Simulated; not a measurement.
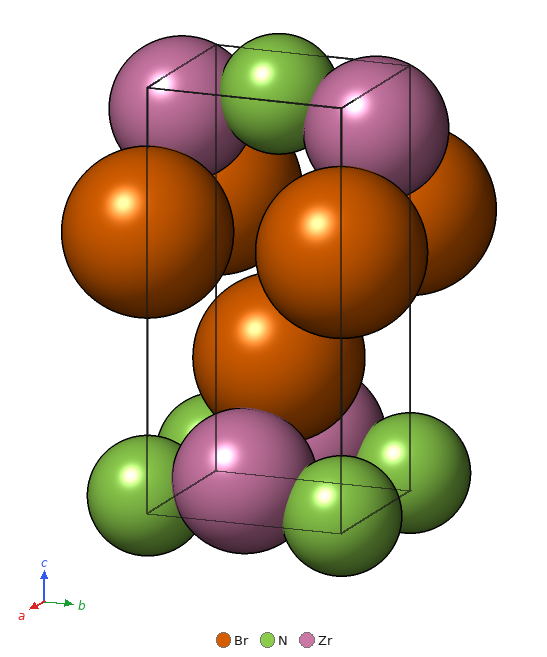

Drawn in the space-filling manner and seen slightly off an axis. The conventional unit cell is drawn as a box. Cell: a = 3.45 Å, b = 3.99 Å, c = 8.37 Å, α = 90.00°, β = 90.00°, γ = 90.00°.

The structure is a generated cell, made by putting these elements into a known structure type (the compound may or may not exist in this form); no relaxation was done. It was the input of a calculation with the program.

Question: Caption:

Answer: Its composition is ZrBrN. The symmetry is that of Pmmn (No. 59), on a primitive orthorhombic lattice. There are 6 atoms in the cell: 2 Zr, 2 Br, 2 N. Around each Br lie two Zr in a bent arrangement at about 2.6 Å. Around each N lie four Zr at about 2.1 Å. The neighbours of Zr are four N, four Zr and two Br (about 2.1 Å to N, 3.1 Å to Zr, 2.6 Å to Br). Some metal-metal contacts may not be counted.

Setup: unnamed code, DFT, PAW plane waves, HSE06; wavefunction cutoff 420 eV, k-points about 0.38 Å⁻¹ apart, Fermi-Dirac smearing of 0.063 eV, no spin polarisation.

Question: What does the calculation say: metal or gapped?

Answer: A semiconductor at this level, with a gap of 2.75 eV on the k-mesh.

Question: What does a Bader analysis give?

Answer: Zr +2.36 e; Br -0.64 e; N -1.71 e.

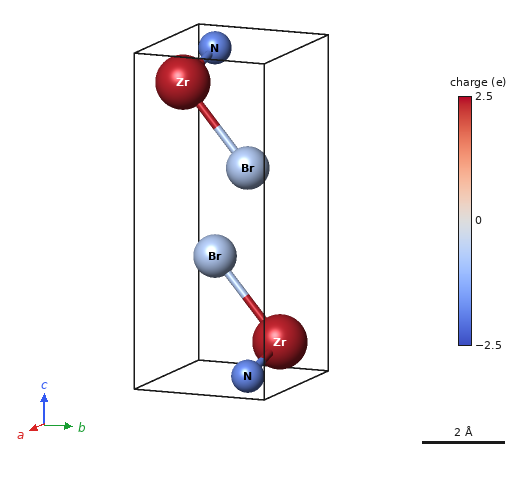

The atoms coloured by those charges. The run's cell of 6 atoms is drawn, so axes and origin can differ from the first picture.

Question: Do the forces and the stress vanish for this geometry?

Answer: No. The largest force is 1.17 eV/Å. The pressure is 16.0 GPa, so the cell would expand.

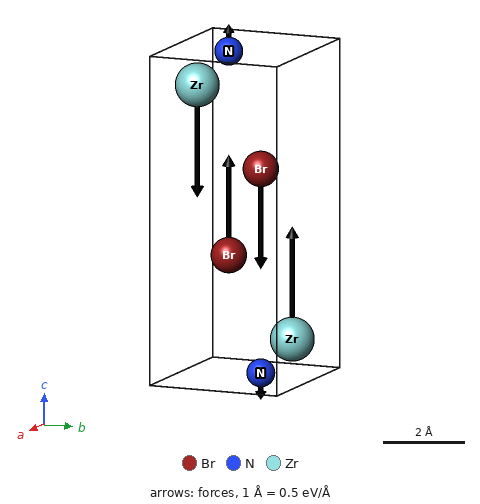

The forces as arrows. The run's cell of 6 atoms is drawn, so axes and origin can differ from the first picture.

Timing: the run behind this (6 atoms in its input) took 4.7 min (wall time) on 2 threads of Intel Xeon Platinum 8375C (Ice Lake), with a peak memory of 3.1 GiB. The command was `dft run input.yaml --threads 2 --pin off --max-ram 5120MiB --backend cpu --events-out ev --progress --plain --runs-dir out`. The host was shared with other jobs. The program was a development build.
